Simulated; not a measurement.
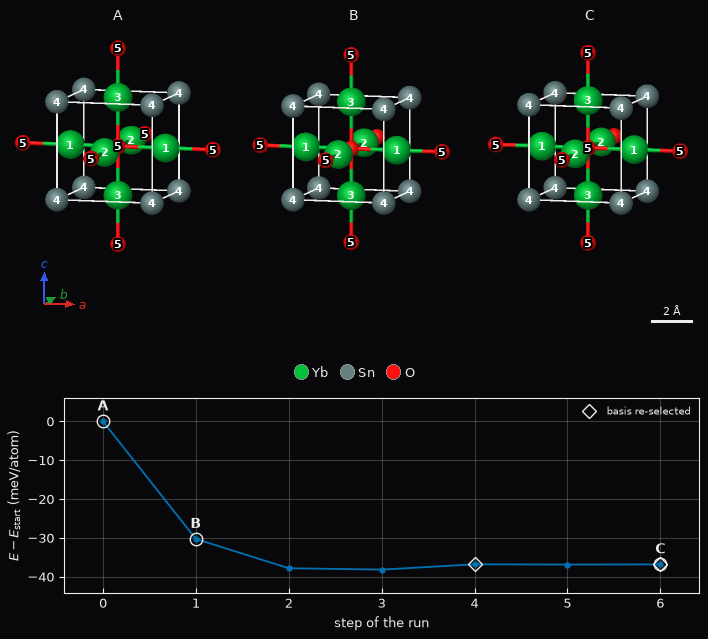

Frames of a relaxation of a crystal of Yb3SnO (a generated structure, set up in Pm-3m), marked on the history of the run. Style: ball-and-stick. Shown: the cell of the calculation, slightly off an axis.

Method: DFT PBEsol, scalar-relativistic, plane waves, PAW.

Input file:
```yaml
crystal:
  lattice:
    - [4.85290257, 0.0, 0.0]
    - [0.0, 4.85290257, 0.0]
    - [0.0, 0.0, 4.85290257]
  atoms:
    - { symbol: Yb, position: [0.0, 0.5, 0.5] }
    - { symbol: Yb, position: [0.5, 0.0, 0.5] }
    - { symbol: Yb, position: [0.5, 0.5, 0.0] }
    - { symbol: Sn, position: [0.0, 0.0, 0.0] }
    - { symbol: O, position: [0.5, 0.5, 0.5] }
basis:
  ecutwfc: 420
kpoints:
  mp_grid: { grid: [6, 6, 6] }
hamiltonian:
  xc: pbesol
scf:
  occupations: { method: gaussian, width: 0.05 }
output:
  forces: true
  stress: true
  eigenvalues: true
  write_density: true
  write_potential: true
  elf: true
  volumetric_format: npy
relax:
  adjacent_minimum: "off"
  f_tol: 0.005
  max_steps: 80
  cell: { stress_tol: 0.05 }
```

Launched with:
```bash
dft run input.yaml --threads 8 --pin off --max-ram 14336MiB --backend cpu --events-out ev --progress --plain --runs-dir out
```

Q: Describe the path.

A: No atom moves by more than 0.005 Å relative to the cell. Cell: a = b = c 4.853 → 4.705 Å (−3.0 %). Volume −8.9 %. Near-neighbour distances that change, for instance: Yb1–Yb2 3.432 → 3.327 Å, Yb1–O5 2.426 → 2.353 Å. The space group stays Pm-3m (No. 221). The energy falls by 36.8 meV per atom in 4 accepted moves (6 points after the start). All forces vanish by symmetry, so only the cell relaxes. The pressure goes from −5.34 to −0.01 GPa. The SCF was repeated twice at an unchanged geometry on a basis and grid sized afresh for the cell, which shifted the energy by 1.4 meV per atom at most. Energy changes below include the shifts from bases selected anew. From step 0 to 1: volume −12.6 %, energy −30.3 meV per atom. From step 1 to 6: volume +4.2 %, energy −6.5 meV per atom.

Limits of the set-up: 4f states are treated without a Hubbard U.

Cost: the PBEsol cell relaxation behind this (5 atoms in its input) needed 20 s of wall time on 8 threads of Arm Neoverse N1, with a peak memory of 0.68 GiB. The host was shared, so the time is rough. The program was a development build.
